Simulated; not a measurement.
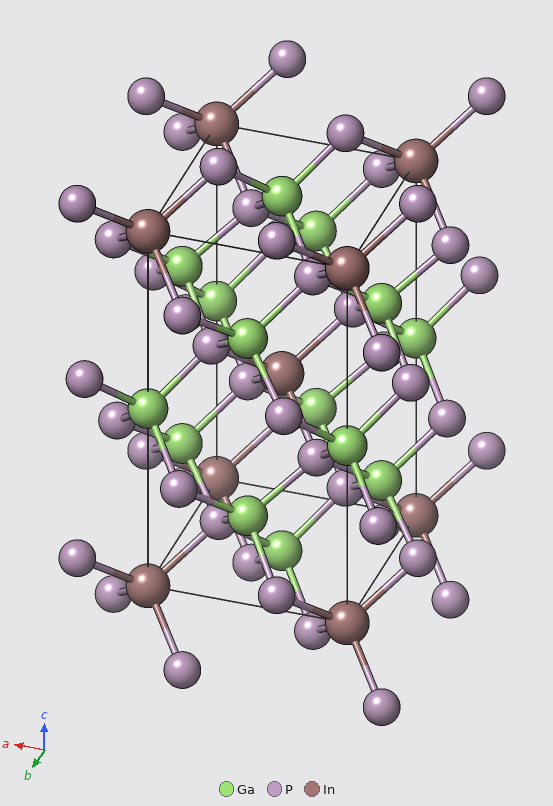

The image is a ball-and-stick drawing of a crystal, viewed from a general direction. The wireframe shows the conventional unit cell. Some atoms of the next cells are drawn as well.

InGa₃P₄, space group I-42m (No. 121), a = 5.57 Å, b = 5.57 Å, c = 11.11 Å, α = 90.00°, β = 90.00°, γ = 90.00°.

Calculation details: difference of finished runs, DFT, r2SCAN, plane waves, PAW; a cutoff energy of 500 eV.

> Is it conducting or gapped at this level?

A semiconductor at this level, with a gap of 1.78 eV.

The structure comes from a structure type filled with these elements by a generator (whether the compound takes this form wasn't checked). Earlier steps of the study, as a rule a relaxation of our own, may have changed the cell and positions, so they can lie some per cent off the listed ones. It was run through an electronic-structure code as a DFT input.
